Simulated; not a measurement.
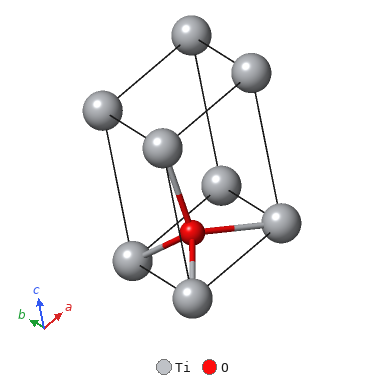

System: TiO, space group F-43m (No. 216) (cell built by us, not taken from a database). The picture shows the cell.

The given structure:
```yaml
crystal:
  lattice:
    - [0.00000, 2.30517, 2.30517]
    - [2.30517, 0.00000, 2.30517]
    - [2.30517, 2.30517, 0.00000]
  atoms:
    - { symbol: Ti, position: [0.00000, 0.00000, 0.00000] }
    - { symbol: O, position: [0.25000, 0.25000, 0.25000] }
```

One of the inputs:
```
crystal:
  lattice:
    - [0.0, 2.3051679792, 2.3051679792]
    - [2.3051679792, 0.0, 2.3051679792]
    - [2.3051679792, 2.3051679792, 0.0]
  atoms:
    - { symbol: Ti, position: [0.0, 0.0, 0.0], spin: 1.0 }
    - { symbol: O, position: [0.25, 0.25, 0.25] }
basis:
  ecutwfc: 500
kpoints:
  mp_grid: { grid: [16, 16, 16] }
hamiltonian:
  xc: r2scan
scf:
  occupations: { method: gaussian, width: 0.1 }
  lower_state_search: "off"
output:
  forces: true
  stress: true
  eigenvalues: true
  populations: true
magnetization:
  spin_polarized: true
relax:
  adjacent_minimum: "off"
  f_tol: 0.01
  max_steps: 60
  cell: { stress_tol: 0.05 }
```

Command:
```bash
dft run input.yaml --threads 1 --pin off --max-ram 2560MiB --backend cpu --events-out ev --progress --plain --runs-dir out
```

How it was computed, with an electronic-structure code: several magnetic starts of one crystal ranked with cell and atoms relaxed in each order, signs over the magnetic atoms (u up, d down); plane-wave DFT of a periodic cell. Level: r2SCAN.

- cell charge: 0 e
- exact exchange fraction: 0
- potentials: PAW default
- wave cutoff: 500 eV
- k mesh: 16x16x16
- k shift: none
- occupation rule: Gaussian
- occupation width: 0.1 eV

Predict the energy above the lowest of each magnetic start. The cases: non-magnetic; ferromagnetic.

Among these starts the lowest is ferromagnetic; non-magnetic is 2.962 meV/atom higher.

| magnetic start | energy above the lowest (meV/atom) | largest site moment (μB) | final order |
| --- | --- | --- | --- |
| non-magnetic | 2.962 | 0.000 | non-magnetic |
| ferromagnetic | 0.000 | 0.231 | ferromagnetic |

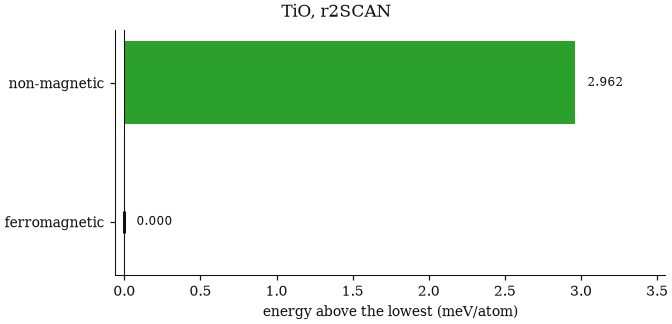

Caveats: the state may not be the lowest.

Timing: of two timed runs behind this (r2SCAN cell relaxation; inputs of 2 atoms), the shorter needed 29 s of wall time and the longer 34 s, on one thread of Intel Xeon 6975P-C (Granite Rapids). The hosts were shared, so the times are rough. The program was a development build.
